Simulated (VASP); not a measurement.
Geometry relaxation, with input and output: MgZn₂O₃ (part 1 of 5)

MgZn₂O₃ (Pm, 6 atoms in the cell), computed with Kohn-Sham DFT of a periodic cell, PBE, VASP PAW PBE potentials, recommended, no spin polarisation (VASP 6.6.1).

The structure was made by swapping elements on the sites of another compound; it need not be a known phase.

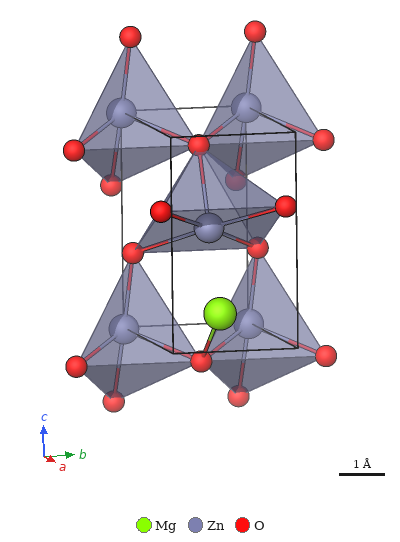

Figure 1. The input geometry (polyhedral view of the cell of the calculation, seen slightly off an axis; polyhedra are completed across the faces of the cell). An atom can appear more than once, as a periodic image.

Summary:

```csv
quantity,value
outcome,converged
space group (tolerance 0.01 Å),Pm (6)
electrons treated,44
free energy,−28.5535 eV
gap on the k-point mesh,1.45 eV
pressure,−0.48 GPa
final volume,65.62 Å³
largest force (length of the vector) at the end,0.070 eV/Å
final cell,"a = 4.878 Å, b = 2.965 Å, c = 5.063 Å, α = 90.00°, β = 116.33°, γ = 90.00°"
hardware,"1 thread of Intel Xeon (Granite Rapids), 96 GiB of memory available, shared host"
wall time,2 min
peak memory,0.16 GiB
```

The volume changed by more than 5 % on the plane waves of the start, so the result carries a basis error; a second relaxation from the end is advised.

INCAR:
```
SYSTEM = MgZn2O3
  ALGO = Fast
  EDIFF = 1E-4
  EDIFFG = -0.08
  ENCUT = 520
  GGA = PE
  IBRION = 2
  ISIF = 3
  ISMEAR = 0
  LASPH = .True.
  LCHARG = .False.
  LREAL = .False.
  LWAVE = .False.
  NELM = 60
  NSW = 24
  PREC = Normal
  SIGMA = 0.15
```

KPOINTS:
```
k-points
0
Gamma
  4 5 3
  0 0 0
```

POSCAR:
```
MgZn2O3
1.0
    4.1292652400      0.0000000000      0.0000000000
    0.0000000000      2.9328785200      0.0000000000
   -0.2077334200      0.0000000000      4.9132982600
Mg Zn O
1 2 3
Direct
    0.6958349900      0.5000000000      0.1349670000
    0.4918830100      0.5000000000      0.5072479800
    0.0106330000      0.0000000000      0.9923970100
    0.3042250000      0.5000000000      0.8666930200
    0.2089150000      0.0000000000      0.3682630100
    0.7885080000      0.0000000000      0.6304310000
```

Launched with:
```bash
cat potpaw_PBE.64/Mg/POTCAR potpaw_PBE.64/Zn/POTCAR potpaw_PBE.64/O/POTCAR > POTCAR
mpirun -np 1 vasp_std > vasp.out
```

OSZICAR:
```
N       E                     dE             d eps       ncg     rms          rms(c)
DAV:   1     0.403767707579E+03    0.40377E+03   -0.22922E+04  1100   0.233E+03
DAV:   2     0.220023886106E+02   -0.38177E+03   -0.37119E+03  1230   0.479E+02
DAV:   3    -0.235963586994E+02   -0.45599E+02   -0.44450E+02  1218   0.166E+02
DAV:   4    -0.250417194609E+02   -0.14454E+01   -0.14401E+01  1182   0.305E+01
DAV:   5    -0.250594944768E+02   -0.17775E-01   -0.17766E-01  1246   0.340E+00    0.171E+01
RMM:   6    -0.201529392720E+02    0.49066E+01   -0.24481E+01  1133   0.343E+01    0.146E+01
RMM:   7    -0.199033046450E+02    0.24963E+00   -0.36269E+00  1115   0.184E+01    0.544E+00
RMM:   8    -0.198530310358E+02    0.50274E-01   -0.55724E-01  1143   0.461E+00    0.394E+00
RMM:   9    -0.198222655477E+02    0.30765E-01   -0.17960E-01  1104   0.347E+00    0.760E-01
RMM:  10    -0.198213625298E+02    0.90302E-03   -0.47067E-02  1159   0.136E+00    0.326E-01
RMM:  11    -0.198213484714E+02    0.14058E-04   -0.78342E-03  1190   0.534E-01    0.144E-01
RMM:  12    -0.198212995099E+02    0.48961E-04   -0.17404E-03   952   0.262E-01    0.108E-01
RMM:  13    -0.198213453628E+02   -0.45853E-04   -0.54470E-04   863   0.197E-01
   1 F= -.19821345E+02 E0= -.19813311E+02  d E =-.198213E+02
       N       E                     dE             d eps       ncg     rms          rms(c)
DAV:   1    -0.297852710024E+02   -0.99640E+01   -0.39422E+03  1092   0.738E+02    0.632E+01
RMM:   2    -0.286643178547E+02    0.11210E+01   -0.31377E+02  1099   0.167E+02    0.292E+01
RMM:   3    -0.272604217549E+02    0.14039E+01   -0.25600E+01  1092   0.470E+01    0.200E+01
RMM:   4    -0.250487788189E+02    0.22116E+01   -0.59686E+00  1101   0.209E+01    0.962E+00
RMM:   5    -0.244078035177E+02    0.64098E+00   -0.27476E+00  1123   0.136E+01    0.227E+00
RMM:   6    -0.244205160926E+02   -0.12713E-01   -0.51842E-01  1155   0.549E+00    0.114E+00
RMM:   7    -0.244182451018E+02    0.22710E-02   -0.99295E-02  1141   0.277E+00    0.636E-01
RMM:   8    -0.244180138416E+02    0.23126E-03   -0.23734E-02  1155   0.109E+00    0.190E-01
RMM:   9    -0.244181497223E+02   -0.13588E-03   -0.57174E-03  1183   0.432E-01    0.806E-02
RMM:  10    -0.244181212286E+02    0.28494E-04   -0.99572E-04   999   0.216E-01
   2 F= -.24418121E+02 E0= -.24415063E+02  d E =-.459678E+01
       N       E                     dE             d eps       ncg     rms          rms(c)
DAV:   1    -0.249463857658E+02   -0.52824E+00   -0.23372E+01  1302   0.467E+01    0.554E+00
RMM:   2    -0.244946667814E+02    0.45172E+00   -0.26501E+00  1092   0.149E+01    0.201E+00
RMM:   3    -0.244770516524E+02    0.17615E-01   -0.37485E-01  1098   0.557E+00    0.102E+00
RMM:   4    -0.244639111121E+02    0.13141E-01   -0.73733E-02  1122   0.240E+00    0.592E-01
RMM:   5    -0.244593367988E+02    0.45743E-02   -0.20488E-02  1116   0.132E+00    0.229E-01
RMM:   6    -0.244589385677E+02    0.39823E-03   -0.50901E-03  1125   0.499E-01    0.936E-02
RMM:   7    -0.244590411856E+02   -0.10262E-03   -0.28417E-03  1073   0.348E-01    0.810E-02
RMM:   8    -0.244589167354E+02    0.12445E-03   -0.46698E-04   809   0.145E-01    0.268E-02
RMM:   9    -0.244589148519E+02    0.18835E-05   -0.21135E-04   699   0.867E-02
   3 F= -.24458915E+02 E0= -.24455640E+02  d E =-.463757E+01
       N       E                     dE             d eps       ncg     rms          rms(c)
DAV:   1    -0.253523570800E+02   -0.89344E+00   -0.96737E+01  1092   0.822E+01    0.650E+00
RMM:   2    -0.250055842860E+02    0.34677E+00   -0.49102E+00  1092   0.198E+01    0.361E+00
RMM:   3    -0.249735385067E+02    0.32046E-01   -0.84160E-01  1092   0.858E+00    0.171E+00
RMM:   4    -0.249348065308E+02    0.38732E-01   -0.20487E-01  1162   0.438E+00    0.978E-01
RMM:   5    -0.249284627730E+02    0.63438E-02   -0.53105E-02  1097   0.184E+00    0.222E-01
RMM:   6    -0.249286132237E+02   -0.15045E-03   -0.12652E-02  1189   0.702E-01    0.162E-01
RMM:   7    -0.249287223636E+02   -0.10914E-03   -0.31474E-03  1111   0.508E-01    0.763E-02
RMM:   8    -0.249286439124E+02    0.78451E-04   -0.71136E-04   936   0.201E-01
   4 F= -.24928644E+02 E0= -.24925736E+02  d E =-.469729E+00
       N       E                     dE             d eps       ncg     rms          rms(c)
DAV:   1    -0.257416823883E+02   -0.81296E+00   -0.12749E+02  1092   0.960E+01    0.789E+00
RMM:   2    -0.252446453260E+02    0.49704E+00   -0.69936E+00  1092   0.237E+01    0.451E+00
RMM:   3    -0.252068969823E+02    0.37748E-01   -0.12709E+00  1092   0.106E+01    0.208E+00
RMM:   4    -0.251512168723E+02    0.55680E-01   -0.29599E-01  1152   0.536E+00    0.125E+00
RMM:   5    -0.251415350450E+02    0.96818E-02   -0.80867E-02  1093   0.225E+00    0.281E-01
RMM:   6    -0.251414227453E+02    0.11230E-03   -0.18691E-02  1182   0.862E-01    0.201E-01
RMM:   7    -0.251415752938E+02   -0.15255E-03   -0.48308E-03  1106   0.627E-01    0.954E-02
RMM:   8    -0.251414815685E+02    0.93725E-04   -0.10623E-03   985   0.234E-01    0.418E-02
RMM:   9    -0.251415026545E+02   -0.21086E-04   -0.41023E-04   791   0.118E-01
   5 F= -.25141503E+02 E0= -.25138765E+02  d E =-.682588E+00
       N       E                     dE             d eps       ncg     rms          rms(c)
DAV:   1    -0.256387574987E+02   -0.49728E+00   -0.41136E+01  1118   0.566E+01    0.403E+00
RMM:   2    -0.254569419193E+02    0.18182E+00   -0.15495E+00  1092   0.126E+01    0.193E+00
RMM:   3    -0.254393070638E+02    0.17635E-01   -0.24766E-01  1094   0.410E+00    0.926E-01
RMM:   4    -0.254270156268E+02    0.12291E-01   -0.64367E-02  1109   0.249E+00    0.578E-01
RMM:   5    -0.254249584497E+02    0.20572E-02   -0.18464E-02  1108   0.120E+00    0.106E-01
RMM:   6    -0.254252398233E+02   -0.28137E-03   -0.47078E-03  1175   0.414E-01    0.118E-01
RMM:   7    -0.254252026174E+02    0.37206E-04   -0.98108E-04  1031   0.315E-01
   6 F= -.25425203E+02 E0= -.25422314E+02  d E =-.283700E+00
       N       E                     dE             d eps       ncg     rms          rms(c)
DAV:   1    -0.269631633746E+02   -0.15379E+01   -0.36502E+02  1204   0.183E+02    0.113E+01
RMM:   2    -0.260384408475E+02    0.92472E+00   -0.14623E+01  1092   0.407E+01    0.595E+00
RMM:   3    -0.258585436628E+02    0.17990E+00   -0.19200E+00  1092   0.112E+01    0.269E+00
RMM:   4    -0.257620712979E+02    0.96472E-01   -0.56656E-01  1118   0.695E+00    0.157E+00
RMM:   5    -0.257524585481E+02    0.96127E-02   -0.15733E-01  1114   0.384E+00    0.286E-01
RMM:   6    -0.257562265516E+02   -0.37680E-02   -0.50045E-02  1190   0.133E+00    0.297E-01
RMM:   7    -0.257559836874E+02    0.24286E-03   -0.77372E-03  1098   0.844E-01    0.800E-02
RMM:   8    -0.257561219167E+02   -0.13823E-03   -0.25670E-03  1118   0.353E-01    0.309E-02
RMM:   9    -0.257561582353E+02   -0.36319E-04   -0.46375E-04   793   0.135E-01
   7 F= -.25756158E+02 E0= -.25753133E+02  d E =-.614656E+00
       N       E                     dE             d eps       ncg     rms          rms(c)
DAV:   1    -0.259871881173E+02   -0.23107E+00   -0.10115E+02  1116   0.756E+01    0.280E+00
RMM:   2    -0.261366379376E+02   -0.14945E+00   -0.26604E+00  1092   0.130E+01    0.165E+00
RMM:   3    -0.261295269544E+02    0.71110E-02   -0.33736E-01  1093   0.532E+00    0.876E-01
RMM:   4    -0.261210629576E+02    0.84640E-02   -0.68287E-02  1153   0.240E+00    0.482E-01
RMM:   5    -0.261195785224E+02    0.14844E-02   -0.20076E-02  1100   0.109E+00    0.140E-01
RMM:   6    -0.261196896474E+02   -0.11112E-03   -0.53209E-03  1136   0.529E-01    0.853E-02
RMM:   7    -0.261197275572E+02   -0.37910E-04   -0.10121E-03   974   0.226E-01    0.394E-02
RMM:   8    -0.261197415460E+02   -0.13989E-04   -0.23859E-04   681   0.114E-01
   8 F= -.26119742E+02 E0= -.26116759E+02  d E =-.363583E+00
       N       E                     dE             d eps       ncg     rms          rms(c)
DAV:   1    -0.233098691658E+02    0.28099E+01   -0.91069E+02  1092   0.250E+02    0.102E+01
RMM:   2    -0.265717529187E+02   -0.32619E+01   -0.48260E+01  1092   0.548E+01    0.649E+00
RMM:   3    -0.266209444556E+02   -0.49192E-01   -0.54100E+00  1106   0.218E+01    0.402E+00
RMM:   4    -0.263894790977E+02    0.23147E+00   -0.86226E-01  1136   0.874E+00    0.277E+00
RMM:   5    -0.263761045288E+02    0.13375E-01   -0.93692E-01  1092   0.634E+00    0.152E+00
RMM:   6    -0.263121032676E+02    0.64001E-01   -0.21872E-01  1096   0.356E+00    0.593E-01
RMM:   7    -0.263145648156E+02   -0.24615E-02   -0.38089E-02  1106   0.139E+00    0.293E-01
RMM:   8    -0.263146776774E+02   -0.11286E-03   -0.79398E-03  1160   0.580E-01    0.288E-01
RMM:   9    -0.263142642049E+02    0.41347E-03   -0.39145E-03  1092   0.447E-01    0.864E-02
RMM:  10    -0.263143018025E+02   -0.37598E-04   -0.76567E-04   879   0.202E-01
   9 F= -.26314302E+02 E0= -.26313837E+02  d E =-.558144E+00
       N       E                     dE             d eps       ncg     rms          rms(c)
DAV:   1    -0.261491116617E+02    0.16515E+00   -0.21377E+02  1092   0.116E+02    0.456E+00
RMM:   2    -0.264959287922E+02   -0.34682E+00   -0.59126E+00  1092   0.207E+01    0.240E+00
RMM:   3    -0.264761735582E+02    0.19755E-01   -0.68710E-01  1092   0.763E+00    0.137E+00
RMM:   4    -0.264511878180E+02    0.24986E-01   -0.18285E-01  1124   0.381E+00    0.584E-01
RMM:   5    -0.264491313285E+02    0.20565E-02   -0.33826E-02  1106   0.168E+00    0.247E-01
RMM:   6    -0.264493274643E+02   -0.19614E-03   -0.11701E-02  1112   0.726E-01    0.154E-01
RMM:   7    -0.264491957611E+02    0.13170E-03   -0.21828E-03  1092   0.387E-01    0.662E-02
RMM:   8    -0.264493063014E+02   -0.11054E-03   -0.14384E-03  1020   0.213E-01    0.537E-02
RMM:   9    -0.264492448557E+02    0.61446E-04   -0.19652E-04   704   0.890E-02
  10 F= -.26449245E+02 E0= -.26447898E+02  d E =-.693087E+00
       N       E                     dE             d eps       ncg     rms          rms(c)
DAV:   1    -0.278290410357E+02   -0.13797E+01   -0.17423E+02  1092   0.111E+02    0.881E+00
RMM:   2    -0.270913213138E+02    0.73772E+00   -0.11631E+01  1092   0.295E+01    0.257E+00
RMM:   3    -0.271902871296E+02   -0.98966E-01   -0.16503E+00  1092   0.118E+01    0.184E+00
RMM:   4    -0.271649942318E+02    0.25293E-01   -0.27767E-01  1155   0.503E+00    0.130E+00
RMM:   5    -0.271517209371E+02    0.13273E-01   -0.28619E-01  1092   0.372E+00    0.965E-01
RMM:   6    -0.271292136043E+02    0.22507E-01   -0.40389E-02  1097   0.176E+00    0.381E-01
RMM:   7    -0.271292063859E+02    0.72183E-05   -0.44791E-02  1092   0.124E+00    0.216E-01
RMM:   8    -0.271285038261E+02    0.70256E-03   -0.31048E-03  1081   0.466E-01    0.120E-01
RMM:   9    -0.271282699242E+02    0.23390E-03   -0.92341E-04   923   0.195E-01    0.459E-02
RMM:  10    -0.271282682739E+02    0.16503E-05   -0.36840E-04   790   0.124E-01
  11 F= -.27128268E+02 E0= -.27128185E+02  d E =-.679023E+00
       N       E                     dE             d eps       ncg     rms          rms(c)
DAV:   1    -0.282997271141E+02   -0.11715E+01   -0.20386E+02  1092   0.120E+02    0.970E+00
RMM:   2    -0.273975009461E+02    0.90223E+00   -0.13962E+01  1092   0.326E+01    0.282E+00
RMM:   3    -0.275198171087E+02   -0.12232E+00   -0.20637E+00  1092   0.133E+01    0.206E+00
RMM:   4    -0.274894030044E+02    0.30414E-01   -0.34153E-01  1156   0.565E+00    0.145E+00
RMM:   5    -0.274761730313E+02    0.13230E-01   -0.38653E-01  1092   0.436E+00    0.115E+00
RMM:   6    -0.274441834059E+02    0.31990E-01   -0.56900E-02  1092   0.211E+00    0.435E-01
RMM:   7    -0.274440388302E+02    0.14458E-03   -0.57504E-02  1092   0.143E+00    0.238E-01
RMM:   8    -0.274433062587E+02    0.73257E-03   -0.39571E-03  1091   0.544E-01    0.132E-01
RMM:   9    -0.274430024340E+02    0.30382E-03   -0.12355E-03   997   0.226E-01    0.435E-02
RMM:  10    -0.274430125865E+02   -0.10153E-04   -0.39334E-04   799   0.134E-01
  12 F= -.27443013E+02 E0= -.27443011E+02  d E =-.993768E+00
       N       E                     dE             d eps       ncg     rms          rms(c)
DAV:   1    -0.278418435654E+02   -0.39884E+00   -0.96286E+01  1104   0.771E+01    0.369E+00
RMM:   2    -0.279188353607E+02   -0.76992E-01   -0.28434E+00  1092   0.148E+01    0.258E+00
RMM:   3    -0.278817464364E+02    0.37089E-01   -0.37725E-01  1093   0.564E+00    0.108E+00
RMM:   4    -0.278650392383E+02    0.16707E-01   -0.11069E-01  1099   0.318E+00    0.421E-01
RMM:   5    -0.278652006234E+02   -0.16139E-03   -0.21312E-02  1130   0.131E+00    0.148E-01
RMM:   6    -0.278655113028E+02   -0.31068E-03   -0.50528E-03  1130   0.507E-01    0.997E-02
RMM:   7    -0.278655211032E+02   -0.98003E-05   -0.97659E-04  1034   0.297E-01
  13 F= -.27865521E+02 E0= -.27865521E+02  d E =-.422509E+00
       N       E                     dE             d eps       ncg     rms          rms(c)
DAV:   1    -0.277883909349E+02    0.77120E-01   -0.24984E+02  1092   0.126E+02    0.584E+00
RMM:   2    -0.281751880218E+02   -0.38680E+00   -0.89937E+00  1092   0.259E+01    0.417E+00
RMM:   3    -0.280927540810E+02    0.82434E-01   -0.10727E+00  1095   0.955E+00    0.195E+00
RMM:   4    -0.280379335077E+02    0.54821E-01   -0.35372E-01  1096   0.540E+00    0.765E-01
RMM:   5    -0.280380798860E+02   -0.14638E-03   -0.66194E-02  1153   0.228E+00    0.300E-01
RMM:   6    -0.280382402236E+02   -0.16034E-03   -0.16616E-02  1106   0.905E-01    0.243E-01
RMM:   7    -0.280379605544E+02    0.27967E-03   -0.31923E-03  1100   0.509E-01    0.898E-02
RMM:   8    -0.280380778143E+02   -0.11726E-03   -0.19747E-03  1056   0.250E-01    0.558E-02
RMM:   9    -0.280380403011E+02    0.37513E-04   -0.29687E-04   729   0.113E-01
  14 F= -.28038040E+02 E0= -.28038039E+02  d E =-.595028E+00
       N       E                     dE             d eps       ncg     rms          rms(c)
DAV:   1    -0.280526474974E+02   -0.14570E-01   -0.12200E+01  1160   0.255E+01    0.129E+00
RMM:   2    -0.280584525378E+02   -0.58050E-02   -0.30734E-01  1092   0.447E+00    0.760E-01
RMM:   3    -0.280537398803E+02    0.47127E-02   -0.42202E-02  1092   0.180E+00    0.319E-01
RMM:   4    -0.280523084137E+02    0.14315E-02   -0.94112E-03  1117   0.937E-01    0.147E-01
RMM:   5    -0.280522868527E+02    0.21561E-04   -0.21885E-03  1082   0.403E-01    0.451E-02
RMM:   6    -0.280523222670E+02   -0.35414E-04   -0.49674E-04   782   0.145E-01
  15 F= -.28052322E+02 E0= -.28052322E+02  d E =-.609310E+00
       N       E                     dE             d eps       ncg     rms          rms(c)
DAV:   1    -0.284612047662E+02   -0.40892E+00   -0.40868E+01  1092   0.537E+01    0.419E+00
RMM:   2    -0.283020771112E+02    0.15913E+00   -0.17962E+00  1092   0.118E+01    0.193E+00
RMM:   3    -0.282875187118E+02    0.14558E-01   -0.27798E-01  1093   0.444E+00    0.982E-01
RMM:   4    -0.282746749611E+02    0.12844E-01   -0.64947E-02  1117   0.259E+00    0.543E-01
RMM:   5    -0.282724692950E+02    0.22057E-02   -0.19468E-02  1094   0.116E+00    0.150E-01
RMM:   6    -0.282721780241E+02    0.29127E-03   -0.39660E-03  1153   0.397E-01    0.102E-01
RMM:   7    -0.282722175097E+02   -0.39486E-04   -0.12617E-03  1065   0.320E-01    0.502E-02
RMM:   8    -0.282721793569E+02    0.38153E-04   -0.24476E-04   714   0.112E-01
  16 F= -.28272179E+02 E0= -.28272179E+02  d E =-.219857E+00
       N       E                     dE             d eps       ncg     rms          rms(c)
DAV:   1    -0.286978512267E+02   -0.42563E+00   -0.60245E+01  1098   0.654E+01    0.523E+00
RMM:   2    -0.284454653599E+02    0.25239E+00   -0.28377E+00  1092   0.147E+01    0.239E+00
RMM:   3    -0.284262532860E+02    0.19212E-01   -0.45241E-01  1093   0.565E+00    0.122E+00
RMM:   4    -0.284065006627E+02    0.19753E-01   -0.10311E-01  1118   0.328E+00    0.691E-01
RMM:   5    -0.284028698562E+02    0.36308E-02   -0.32917E-02  1094   0.147E+00    0.203E-01
RMM:   6    -0.284021952808E+02    0.67458E-03   -0.62229E-03  1149   0.514E-01    0.130E-01
RMM:   7    -0.284022725081E+02   -0.77227E-04   -0.23161E-03  1077   0.422E-01    0.674E-02
RMM:   8    -0.284021999846E+02    0.72523E-04   -0.41684E-04   778   0.146E-01
  17 F= -.28402200E+02 E0= -.28402200E+02  d E =-.349878E+00
       N       E                     dE             d eps       ncg     rms          rms(c)
DAV:   1    -0.284379709151E+02   -0.35698E-01   -0.55403E+00  1160   0.206E+01    0.159E+00
RMM:   2    -0.284130079619E+02    0.24963E-01   -0.24767E-01  1092   0.454E+00    0.740E-01
RMM:   3    -0.284106258867E+02    0.23821E-02   -0.41059E-02  1093   0.162E+00    0.357E-01
RMM:   4    -0.284088862135E+02    0.17397E-02   -0.85630E-03  1106   0.950E-01    0.208E-01
RMM:   5    -0.284085367763E+02    0.34944E-03   -0.29668E-03  1092   0.441E-01    0.605E-02
RMM:   6    -0.284084812283E+02    0.55548E-04   -0.54318E-04   805   0.157E-01
  18 F= -.28408481E+02 E0= -.28408481E+02  d E =-.356159E+00
       N       E                     dE             d eps       ncg     rms          rms(c)
DAV:   1    -0.285584137586E+02   -0.14988E+00   -0.66580E+01  1092   0.663E+01    0.379E+00
```
